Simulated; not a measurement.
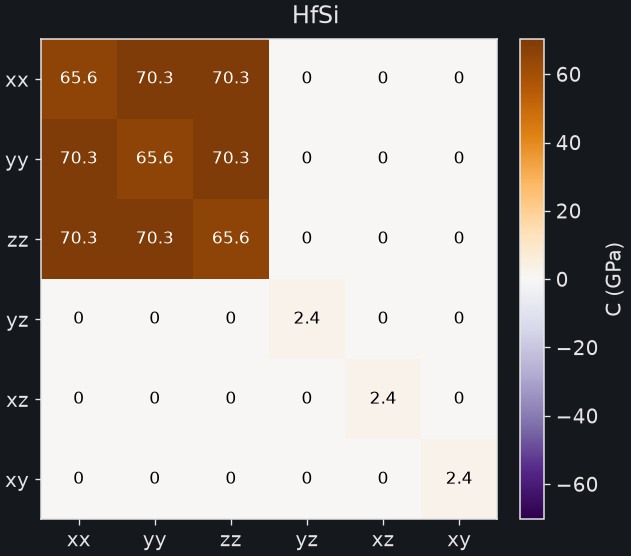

Calculation: elastic stress-strain coefficients at zero temperature from small strains of the given cell, Voigt order xx yy zz yz xz xy, Cartesian axes of the cell vectors; plane waves with PAW datasets, Γ-centred k mesh. Level: PBE0, no spin polarisation.

wave cutoff 420 eV; k mesh 6×6×6; occupations fixed; ions relaxed; strain amplitude 0.002.

The given structure:
```yaml
crystal:
  lattice:
    - [0.00000, 3.03510, 3.03510]
    - [3.03510, 0.00000, 3.03510]
    - [3.03510, 3.03510, 0.00000]
  atoms:
    - { symbol: Hf, position: [0.00000, 0.00000, 0.00000] }
    - { symbol: Si, position: [0.25000, 0.25000, 0.25000] }
```

Caption: Stiffness matrix in Voigt order for HfSi, space group F-43m (No. 216) (cell built by us, not taken from a database).

Its least eigenvalue is negative (−4.7 GPa), so the crystal is mechanically unstable: C11 is less than C12.

The PBE0 elastic-constant run behind this (2 atoms in its input) took 9.5 min on 4 threads of AMD EPYC 9R45 (Zen 5), with a peak memory of 2.1 GiB. The host was shared, so the time is rough. The program was a development build.
